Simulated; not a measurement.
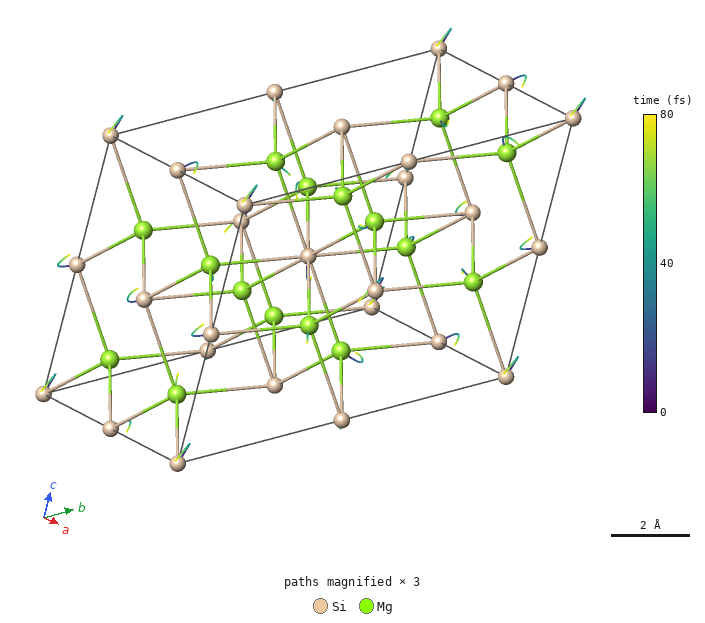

First-principles dynamics of a 24-atom cell of Mg2Si (built on the antifluorite type), 80 fs long. Lines trace each atom's path, coloured by time; spheres stand at the starting positions. The excursions are magnified 3 times. Seen slightly off an axis in the reduced simulation cell.

Method: DFT, PBEsol, plane waves, PAW. Run with plane-wave cutoff 420 eV; k-point mesh 2 × 2 × 2; Fermi-Dirac smearing 0.026 eV; Nosé-Hoover thermostat (NVT); set temperature 300 K; time step 2 fs.

Input
```yaml
crystal:
  lattice:
    - [0.0, 6.3379263735, 6.3379263735]
    - [6.3379263735, 0.0, 6.3379263735]
    - [6.3379263735, 6.3379263735, 0.0]
  atoms:
    - { symbol: Si, position: [0.0, 0.0, 0.0] }
    - { symbol: Mg, position: [0.125, 0.125, 0.125] }
    - { symbol: Mg, position: [0.375, 0.375, 0.375] }
    - { symbol: Si, position: [0.0, 0.0, 0.5] }
    - { symbol: Mg, position: [0.125, 0.125, 0.625] }
    - { symbol: Mg, position: [0.375, 0.375, 0.875] }
    - { symbol: Si, position: [0.0, 0.5, 0.0] }
    - { symbol: Mg, position: [0.125, 0.625, 0.125] }
    - { symbol: Mg, position: [0.375, 0.875, 0.375] }
    - { symbol: Si, position: [0.0, 0.5, 0.5] }
    - { symbol: Mg, position: [0.125, 0.625, 0.625] }
    - { symbol: Mg, position: [0.375, 0.875, 0.875] }
    - { symbol: Si, position: [0.5, 0.0, 0.0] }
    - { symbol: Mg, position: [0.625, 0.125, 0.125] }
    - { symbol: Mg, position: [0.875, 0.375, 0.375] }
    - { symbol: Si, position: [0.5, 0.0, 0.5] }
    - { symbol: Mg, position: [0.625, 0.125, 0.625] }
    - { symbol: Mg, position: [0.875, 0.375, 0.875] }
    - { symbol: Si, position: [0.5, 0.5, 0.0] }
    - { symbol: Mg, position: [0.625, 0.625, 0.125] }
    - { symbol: Mg, position: [0.875, 0.875, 0.375] }
    - { symbol: Si, position: [0.5, 0.5, 0.5] }
    - { symbol: Mg, position: [0.625, 0.625, 0.625] }
    - { symbol: Mg, position: [0.875, 0.875, 0.875] }
kpoints:
  mp_grid: { grid: [2, 2, 2] }
hamiltonian:
  xc: pbesol
scf:
  occupations: { method: fermi_dirac, width: 0.026 }
md:
  ensemble: nvt_nose_hoover
  temperature: 300
  timestep: 2.0
  n_steps: 40
  initial_velocities: maxwell_boltzmann
  seed: 6942
```

Run as
```bash
dft run input.yaml --threads 4 --pin off --max-ram 3686MiB --backend cpu --events-out ev --progress --plain --runs-dir out
```

### How do the atoms move?

In the second half of the run the atoms are, in the root-mean-square, this far from where they began (common drift taken out): Si 0.14 Å, Mg 0.12 Å. The run lasts only 80 fs, too short to tell vibration from diffusion. The conserved quantity stays between 0 and 0.06 meV per atom of its start. A straight-line fit has a slope that amounts to +0.0058 meV per atom over 80 fs (under 0.1 % of the mean kinetic energy), and the ripple about it is 0.2 % of the kinetic energy's fluctuation. With a drift under 2 % and a ripple under 7 %, the integration is accurate.

The PBEsol dynamics run behind this (24 atoms in its input) took 5 min of wall time on 4 threads of Arm Neoverse N1, with a peak memory of 1.7 GiB. The host was shared, and the program was a development build.
